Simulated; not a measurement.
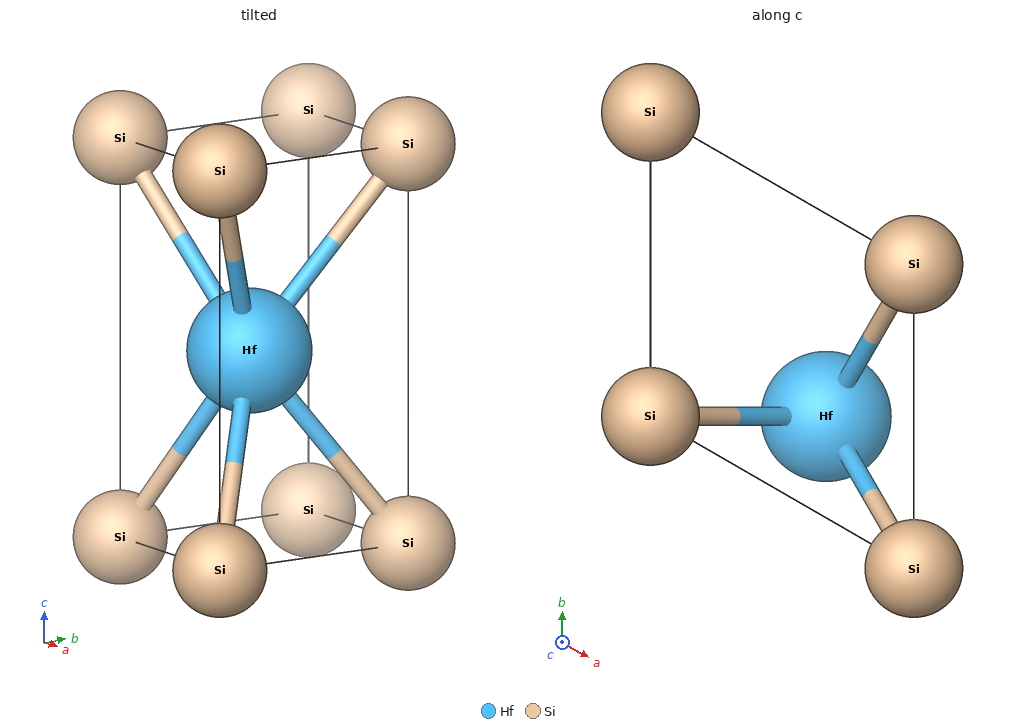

Ball-and-stick representation of a periodic structure, projected slightly off an axis and along the c axis. One conventional unit cell is framed, with atoms on its boundary repeated. Cell: a = 3.13 Å, b = 3.13 Å, c = 4.30 Å, α = 90.00°, β = 90.00°, γ = 120.00°.

It goes back to a structure type filled with these elements by a generator (whether the compound takes this form wasn't checked). Earlier steps of the study may have refined or changed the cell and positions. It was the input of a calculation with the program.

> Notes on the structure:

Its composition is HfSi. Space group: P-6m2 (No. 187). Lattice: primitive hexagonal. Cell content 1 Hf, 1 Si; Z = 1. Hf is surrounded by six Hf and six Si in a distorted anticuboctahedral arrangement (about 3.1 Å to Hf, 2.8 Å to Si). Si is linked to six Hf in a distorted trigonal prismatic arrangement at about 2.8 Å. The bonds build a three-dimensional framework.

Level of theory and settings: unnamed code, DFT PBE, scalar-relativistic, plane waves, PAW, an energy cutoff of 420 eV, the zone sampled with 24×24×14 points, Gaussian smearing of 0.1 eV, no spin polarisation.

> Is it conducting or gapped at this level?

No gap: in this calculation bands cross the Fermi level.

> Give the Bader charge of each element.

Hf +0.96 e; Si -0.96 e.

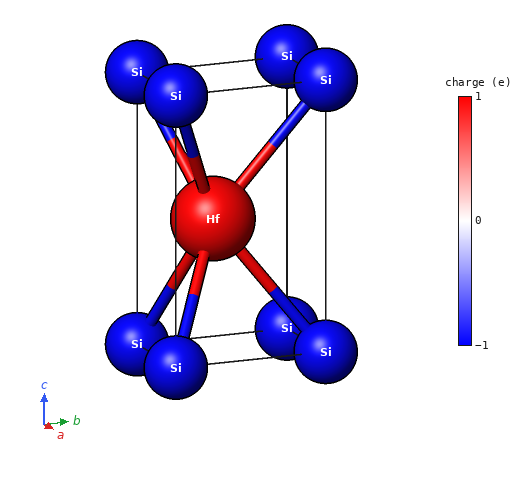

The atoms coloured by those charges. The run's cell of 2 atoms is drawn.

> Is the structure relaxed at this level of theory?

Yes. All forces vanish to within 0.01 eV/Å. The pressure is 0.0 GPa, close to zero.

Run time: a run of the PBE single point behind this (2 atoms in its input) needed 87 s of wall time on one thread of Arm Neoverse V1, with a peak memory of 0.66 GiB. The command was `dft run input.yaml --threads 1 --pin off --max-ram 2560MiB --backend cpu --events-out ev --progress --plain --runs-dir out`. The host was shared with other jobs. The program was a development build.
